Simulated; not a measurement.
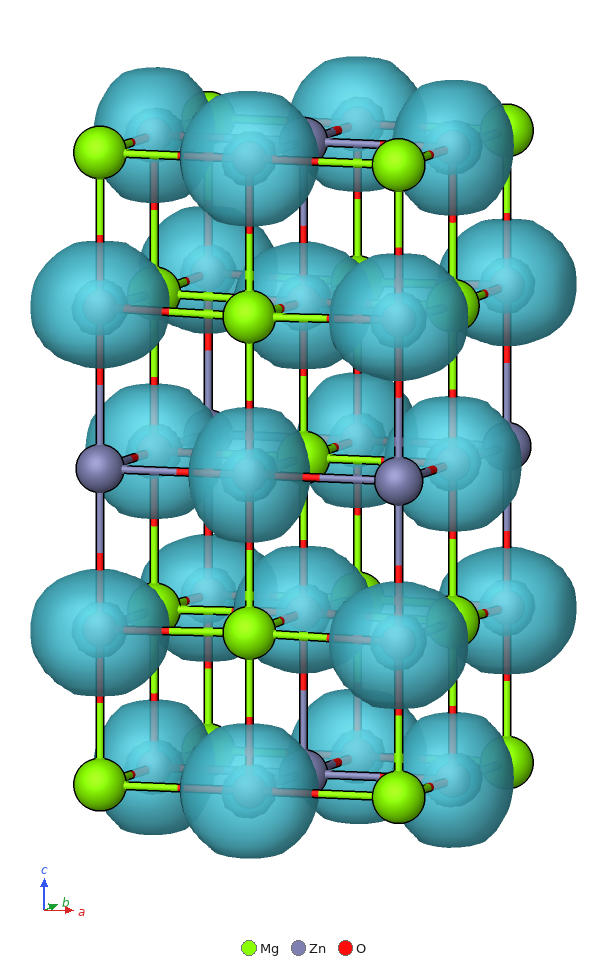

Figure. Mg3ZnO4. Isosurface of the ELF at 0.7 (cyan), seen slightly off an axis. Only the valence region is drawn (cores and ρ < 0.01 e/Å³ removed). Sticks mark near contacts.

Space group I4/mmm; a structure generated by program, which may or may not match a known phase; computed pressure about −6 GPa in this cell.

Computed with an electronic-structure code, DFT r2SCAN, scalar-relativistic, plane waves, PAW.

Core electrons are frozen (PAW), and the valence fields are smoothed inside the atomic spheres.

```xyz
16
Lattice="4.2713 0.0000 0.0000 0.0000 4.2713 0.0000 0.0000 0.0000 8.5600" Properties=species:S:1:pos:R:3 pbc="T T T"
Mg    0.0000    0.0000    0.0000
Mg    2.1356    2.1356    4.2800
Mg    0.0000    2.1356    2.1400
Mg    2.1356    0.0000    6.4200
Mg    2.1356    0.0000    2.1400
Mg    0.0000    2.1356    6.4200
Zn    0.0000    0.0000    4.2800
Zn    2.1356    2.1356    0.0000
O     0.0000    0.0000    6.4605
O     2.1356    2.1356    2.1805
O     0.0000    2.1356    0.0000
O     2.1356    0.0000    4.2800
O     0.0000    0.0000    2.0995
O     2.1356    2.1356    6.3795
O     2.1356    0.0000    0.0000
O     0.0000    2.1356    4.2800
```

### Describe the localisation domains.

The surface consists of eight regions wrapped around O (the valence shell of each), counted in one cell of 16 atoms. Any copies at cell faces, edges or corners count once. Profiles from the grid: Mg–O (2.10 Å): the ELF peaks at about 0.80 in the valence shell of O, 0.6 Å from its nucleus, and is about 0.35 at the midpoint: a closed-shell, largely ionic contact. Zn–O (2.14 Å): the ELF peaks at about 0.80 in the valence shell of O, 0.6 Å from its nucleus, and is about 0.15 at the midpoint: no localised pair shows between them.

### What Bader charges does the calculation give?

Electrons move from Mg and Zn towards O. Bader charges: Mg +1.75, Zn +1.29 and O −1.67 to −1.60 e.

Run time: the r2SCAN single point behind this (8 atoms in its input) needed 1.9 min of wall time on one thread of Intel Xeon 6975P-C (Granite Rapids), with a peak memory of 1.2 GiB. The command was `dft run input.yaml --threads 1 --pin off --max-ram 2560MiB --backend cpu --events-out ev --progress --plain --runs-dir out`. The host was shared with other jobs. The program was a development build.
